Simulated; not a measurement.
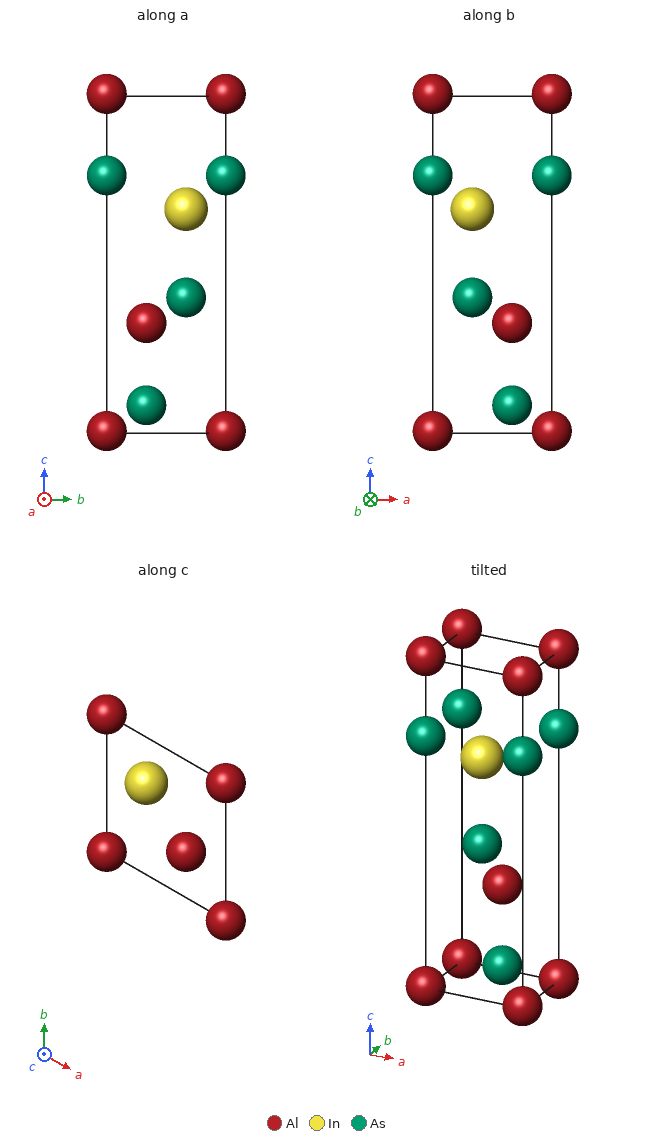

View along the a axis, along the b axis, along the c axis and slightly off an axis, drawn as a spheres-only model. Thin lines show the conventional unit cell, with boundary atoms drawn in all their periodic places.

Lattice parameters: a = 4.1554 Å, b = 4.1554 Å, c = 10.1900 Å, α = 90.000°, β = 90.000°, γ = 120.000°.

### Put the structure into a CIF in P1 with every atom of the cell, with free fractional coordinates to two decimals.

```cif
data_structure
_symmetry_space_group_name_H-M 'P 1'
_symmetry_Int_Tables_number 1
_cell_length_a 4.1554
_cell_length_b 4.1554
_cell_length_c 10.1900
_cell_angle_alpha 90.000
_cell_angle_beta 90.000
_cell_angle_gamma 120.000
_cell_volume 152.38
loop_
_atom_site_label
_atom_site_type_symbol
_atom_site_fract_x
_atom_site_fract_y
_atom_site_fract_z
_atom_site_occupancy
Al1 Al 0.00 0.00 0.01 1
Al2 Al 0.6667 0.3333 0.33 1
In1 In 0.3333 0.6667 0.66 1
As1 As 0.00 0.00 0.76 1
As2 As 0.3333 0.6667 0.40 1
As3 As 0.6667 0.3333 0.08 1
```

The structure comes from a structure type filled with these elements by a generator (whether the compound takes this form wasn't checked). The picture shows the end point of a geometry optimisation with the program, DFT PBE, scalar-relativistic, plane waves, PAW.

Cost: the PBE cell relaxation behind this (6 atoms in its input) took 18 s on one thread of AMD EPYC 9R45 (Zen 5), with a peak memory of 0.49 GiB. Command: `dft run input.yaml --threads 1 --pin off --max-ram 2560MiB --backend cpu --events-out ev --progress --plain --runs-dir out`. The host was shared, and the program was a development build.
